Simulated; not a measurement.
# Band-structure calculation of P

- system: P (1 atom in the cell)
- method: DFT PBE, scalar-relativistic, plane waves, PAW, no spin polarisation

The structure was made by a generator, so it may or may not be a known phase. Figures and captions count atoms from 1; the log counts them from 0 in places.

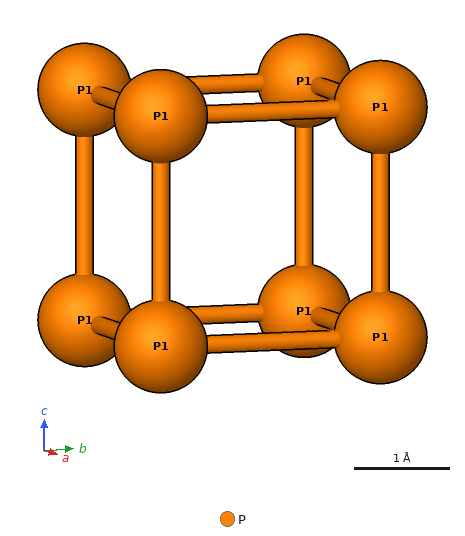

The input geometry (ball-and-stick view of the cell of the calculation, seen slightly off an axis; atoms are numbered from 1 in the order of the input). An atom can appear more than once, as a periodic image. Near neighbours in the periodic cell (some may lie outside the picture): P has 6 P at 2.44 to 2.45 Å.

Results in brief

```csv
quantity,value
outcome,converged
space group (tolerance 0.01 Å),Pm-3m (221)
electrons treated,5
free energy,−755.5834 eV
Fermi energy,10.952 eV
gap on the k-point mesh,none (metallic)
pressure,0.01 GPa
largest force (length of the vector),under 0.001 eV/Å
hardware,"1 thread of Intel Xeon @ 2.50GHz (Skylake/Cascade Lake), 189 GiB of memory available, shared host"
wall time,54 s
peak memory,0.44 GiB
```

Input file
```yaml
crystal:
  lattice:
    - [2.4473021107, 0.0, 0.0]
    - [0.0, 2.4473021107, 0.0]
    - [0.0, 0.0, 2.4396609781]
  atoms:
    - { symbol: P, position: [0.0, 0.0, 0.0] }
basis:
  ecutwfc: 420
kpoints:
  mp_grid: { grid: [22, 22, 24] }
  band_path:
    path:
      - [[0.0, 0.0, 0.0], [0.0, 0.5, 0.0], [0.5, 0.5, 0.0], [0.0, 0.0, 0.0], [0.0, 0.0, 0.5], [0.0, 0.5, 0.5], [0.5, 0.5, 0.5], [0.0, 0.0, 0.5]]
      - [[0.0, 0.5, 0.0], [0.0, 0.5, 0.5]]
      - [[0.5, 0.5, 0.0], [0.5, 0.5, 0.5]]
    npoints: 14
hamiltonian:
  xc: pbe
scf:
  occupations: { method: gaussian, width: 0.1 }
  n_extra_bands: 6
output:
  forces: true
  stress: true
  eigenvalues: true
  populations: true
  dos: { projected: true, de: 0.02, nscf_kmesh: { grid: [27, 27, 29] } }
  bader: true
  write_density: true
  write_potential: true
  elf: true
  volumetric_format: npy
```

Run as:
```bash
dft run input.yaml --threads 1 --pin off --max-ram 2560MiB --backend cpu --events-out ev --progress --plain --runs-dir out
```

The program's output
```
scf.n_extra_bands = 6 over 3 filled bands (N_el = 5.0): the run solves 9 bands
Engine: dft, x86_64-unknown-linux-gnu
Pseudopotentials: kind: paw
Pseudopotential: P, paw, valence charge 5, recommended cutoff 420 eV (normal), P.paw
Functional definition: PBE
  parameter kappa = 0.804
  parameter beta = 0.06672455060314922
  exchange = pbe_x(kappa = kappa, mu = beta*pi^2/3)
  correlation = pbe_c(beta = beta)
Crystal: 1 atoms, lattice volume = 14.612 Å³
Basis set: ecut = 420 eV, 257 PW (Γ), exchange–correlation on 36×36×36 points (8 copies of the dense FFT grid, shifted against one another)
Bands: 9, of which v1, the nominal top of the filled ones, is band 3 counted from 1 (2 counted from 0)
Symmetry: 16 space group operations
Space group: P4/mmm (ITA 123), of the structure as read, at distance tolerance 2.4e-5 Å
k-points: 1014 of 11616
Non-local potential: P, projectors of the file, l = 0: 2, l = 1: 2, l = 2: 2
PAW form: soft (Blöchl's): semilocal exchange-correlation on the pseudo side does not see the compensation charge
PAW one-centre angular grid: P, 110 points (default); XC on 64 Gauss nodes
Initial density: superposition of atomic densities (neutral atoms: chi_scale 0, normalization atom), corrected by the library's trained network
Initial wavefunctions: pseudopotential atomic-orbital guess
Functional: x = pbe(κ = 0.804, μ = 0.2195149727645171), c = pbe(β = 0.06672455060314922)
SCF iter   1: F=—  HF=-755.583318 eV  |F-HF|=—  |Δ(HF+E_count)|=         —  Δρ=2.13e-3  dr2=4.65e-4  ethr=1.77e-3  ⟨swp⟩=6.3  Hψ=76215  notcnv=0  defer=306
preconditioner: auto → none  [metal: Δε(μ)=0.014 eV  Ē_g=19.083 eV  σ=0.100 eV  W_gap=0.08  n_scr=0 (ndim 8)  ℏωp=21.7 eV  f_vac=0.000  D(μ)=0.34/eV (n_scr^D=0)]
SCF iter   2: F=—  HF=-755.583339 eV  |F-HF|=—  |Δ(HF+E_count)|=   2.07e-5  Δρ=9.82e-4  dr2=7.00e-5  ethr=9.29e-6  ⟨swp⟩=1.8  Hψ=18393  notcnv=0  defer=370
SCF iter   3: F=—  HF=-755.583360 eV  |F-HF|=—  |Δ(HF+E_count)|=   2.17e-5  Δρ=1.85e-4  dr2=3.05e-6  ethr=1.40e-6  ⟨swp⟩=1.1  Hψ=7420  notcnv=0  defer=370
iter 4 did not close the SCF: its close was put off for the readings that it lacked (scf_convergence_deferred on its scf_iter line)
SCF iter   4: F=-755.583361 eV  HF=-755.583361 eV  |F-HF|=1.54e-8  |Δ(HF+E_count)|=   8.90e-7  Δρ=1.78e-5  dr2=4.86e-8  ethr=6.09e-8  ⟨swp⟩=1.3  Hψ=7751  notcnv=0  defer=370
iter 5 did not close the SCF: its close was put off for the readings that it lacked (scf_convergence_deferred on its scf_iter line)
SCF iter   5: F=-755.583361 eV  HF=-755.583361 eV  |F-HF|=1.49e-10  |Δ(HF+E_count)|=   1.14e-8  Δρ=2.82e-6  dr2=1.07e-9  ethr=9.72e-10  ⟨swp⟩=2.2  Hψ=9808  notcnv=0  defer=370
SCF iter   6: F=-755.583361 eV  HF=-755.583361 eV  |F-HF|=4.43e-12  |Δ(HF+E_count)|=  2.90e-11  Δρ=2.15e-7  dr2=6.57e-12  ethr=2.13e-11  ⟨swp⟩=8.4  Hψ=56227  notcnv=0
SCF 1 converged in 6 iterations: F = -755.583361 eV  dr2 = 6.57e-12
  greatest PAW one-centre occupation: 0.801 electrons in one spin orbital (limit 2), on the P atom at site 0 (counted from 0), in its partial waves of l = 0
```

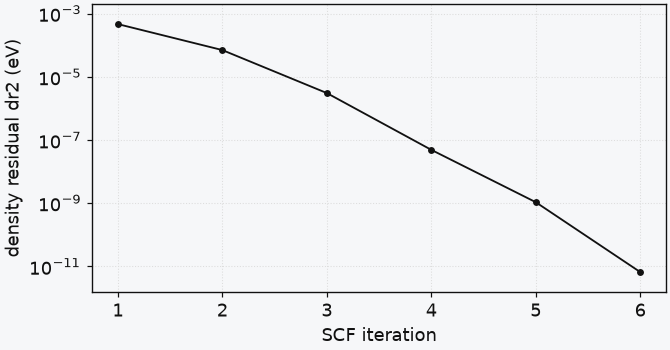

Convergence of the self-consistent field: density residual dr2 against the SCF iteration. The residual falls at every step.

```
NSCF: frozen V_eff on 129 k-points
NSCF: frozen V_eff on 1575 k-points
SCF converged after 6 iterations
Free energy (F): -755.583361 eV
Harris-Foulkes:  -755.583361 eV  (|F-HF|=4.43e-12)
Internal energy: -755.581682 eV  (E = F + TS)
E sigma→0 (E₀):  -755.582521 eV
Entropy (-TS):   -0.001679 eV (-1.679 meV/atom)
Fermi energy:    10.951610 eV
--- Per-component energies (eV) ---
  E_band       = 21.211317
  E_kinetic    = 71.401358
  E_local      = -25.748434  (includes V_loc(G=0)·N_el)
  E_nonlocal   = 33.250445
  E_hartree    = 5.705733
  E_xc         = -62.101017
  E_vxc        = -61.684071  (∫ρ·V_xc dr)
  E_paw        = -569.193654  (= ΣΔE_a)
  E_vpaw       = -7.419460  (= ΣTr[D̂ρ^β])
  E_aug_tail   = 0.000003  (compensation charges beyond the density's cutoff)
  E_ewald      = -208.896116
  E_smearing   = -0.001679  (= −TS)
  E_closure    = -0.000000  (closes the sum)
  Σ components = -755.583361   (vs F -755.583361, Δ=0.00e0)
--- Forces (eV/Å), atoms counted from 1 ---
  atom   1  P     -0.00000000     0.00000000     0.00000000
  max |Σ_I F_I| component: 9.86e-32 eV/Å
--- Stress (GPa, compression-positive) ---
       -0.002387       0.000000       0.000000
        0.000000      -0.002387       0.000000
        0.000000       0.000000       0.031110
  P = ⅓ Tr σ = 0.0088 GPa (0.088 kbar)
--- Band table (eV; the first three rows and the last of 1014) ---
  k-point 0: bands = ["-5.4990", "15.9224", "15.9224", "16.0522", "17.6792", "17.7130", "25.2010", "34.4144", "34.4951"]
  k-point 1: bands = ["-5.4593", "15.1364", "15.9537", "15.9537", "17.7106", "18.5747", "25.3400", "34.2265", "34.2265"]
  k-point 2: bands = ["-5.3403", "13.6928", "16.0472", "16.0472", "17.8039", "19.8386", "25.7692", "33.5118", "33.5118"]
  k-point 1013: bands = ["8.7405", "8.8080", "8.8080", "9.2662", "15.6075", "15.6075", "15.6540", "21.9512", "40.7912"]
--- Löwdin populations: 1 site ---
  site symbol       q [e]
     0      P      4.9182
  spilling = 0.016355 (of n_electrons = 5.000000)
--- Bader charges: 1 site ---
  site symbol  charge [e]  shift [e]
     0      P      0.0000     0.0000
  estimated error of the sums over rays = 6.4e-7 e
```

File populations.tsv
```
# site	symbol	l	j	q
# orbitals = lowdin
# n_electrons = 5.000000
# spilling = 0.016355
0	P	0_3S	-	1.604416
0	P	1_3P	-	3.313806
```

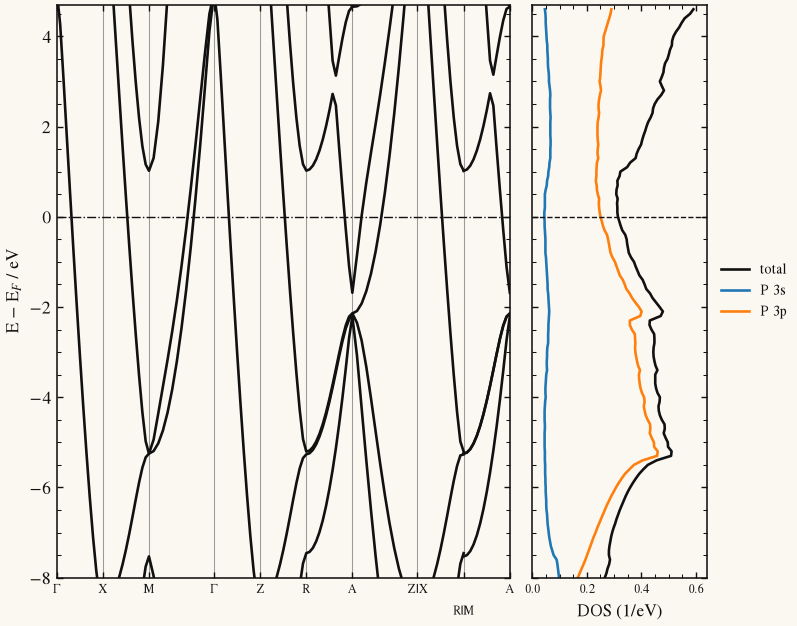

Band structure along Γ–X–M–Γ–Z–R–A–Z|X–R|M–A and density of states (projected on Löwdin-orthogonalised atomic shells), with energies from the Fermi level. Bands cross the Fermi level: a metal at this level of theory.

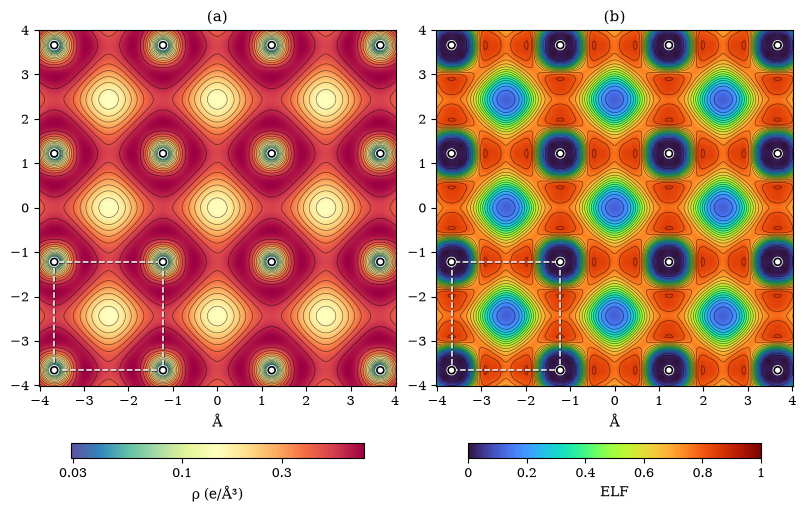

(a) valence pseudo-density; (b) electron localisation function on the (100) plane of the conventional cell. Circles mark the nuclei in the plane (P). Away from the nuclei the density in this plane falls to 0.14 e/Å³ at its lowest. The fields are those of the smooth PAW valence density.

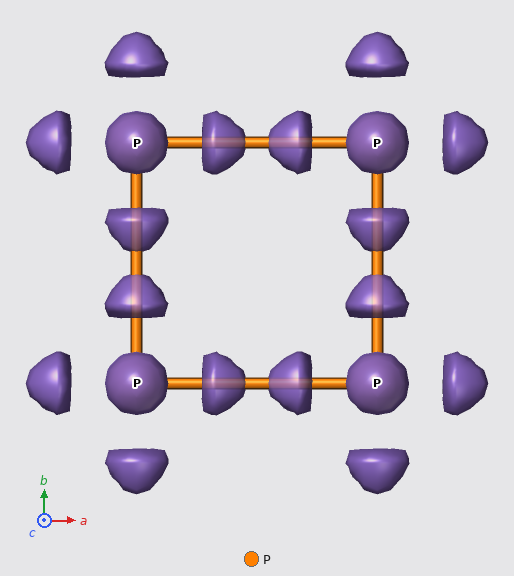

Isosurface of the electron localisation function at 0.8 (purple), seen along the c axis. Core shells and regions of very low density are left out. Sticks mark near contacts. The outline is the cell set on symmetry axes. Values along some short contacts: P–P (2.44 Å): the ELF peaks at about 0.85 between the atoms, as expected for localised, shared-pair bonding.
